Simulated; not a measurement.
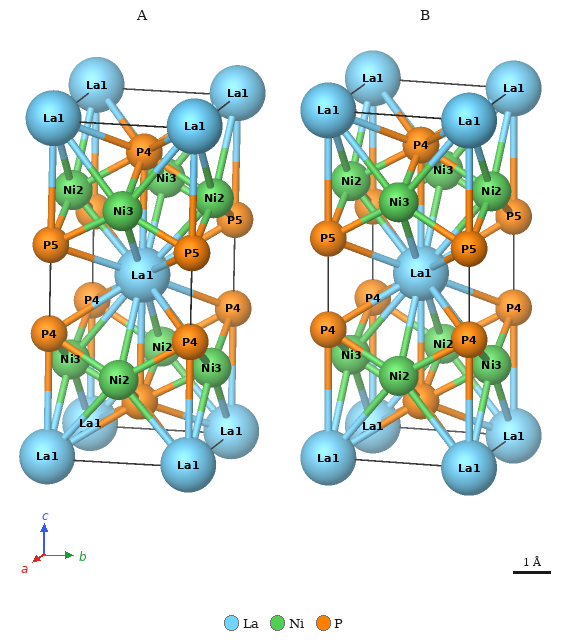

Two geometries of a crystal of LaNi₂P₂ (built on the ThCr2Si2 type): one is the relaxed structure, the other was perturbed away from it. The picture is a ball-and-stick view of the conventional cell (2 times the calculation's cell), seen slightly off an axis. Lengths and directions refer to the drawn axes.

Computed with DFT PBE, scalar-relativistic, plane waves, PAW. Set-up: plane-wave cutoff 420 eV; k-point mesh 10 × 10 × 10; occupations gaussian; smearing width 0.05 eV; collinear spin.

Which one is perturbed?

Answer. Structure A is the perturbed one. The cell is strained by +1.7 % roughly along [1 2 0], −3.7 % along [1 −1 1], none along the third axis (volume −2.1 %) and atoms are displaced by up to 0.07 Å (root mean square over those that move 0.06 Å) relative to the cell: La1 0.07 Å along [−1 0 2], Ni2 0.07 Å roughly along [3 0 −1], P4 0.06 Å along [−3 −1 0]. No relaxation follows. It costs 33.6 meV per atom. Pressure: 0.0 GPa before, 3.8 GPa after. The principal stresses (compression positive) are 8.7 GPa along [2 −3 2], 3.1 GPa roughly along [3 1 −1], −0.3 GPa roughly along [0 3 1]. The largest force is 0.77 eV/Å, on La1, along [−1 0 −3]. The forces mostly point back along the displacements (cosine −0.93). Near-neighbour distances before and after: La–Ni 3.142 → 2.976 to 3.239 Å, La–P 3.568 → 3.411 to 3.534 Å, La–P 3.106 → 3.006 to 3.217 Å, Ni–P 2.309 → 2.205 to 2.417 Å. The space group (tolerance 0.01 Å) goes from I4/mmm (No. 139) to P1 (No. 1).

Wall-clock times with 5 atoms in the input: PBE cell relaxation, 89 s; PBE single point, 2.5 min. They ran on 4 threads of Arm Neoverse V2. Launch command: `dft run input.yaml --threads 4 --pin off --max-ram 8192MiB --backend cpu --events-out ev --progress --plain --runs-dir out`. The times give a sense of scale, and aren't a controlled comparison. The hosts were shared, so the times are rough. The program was a development build.
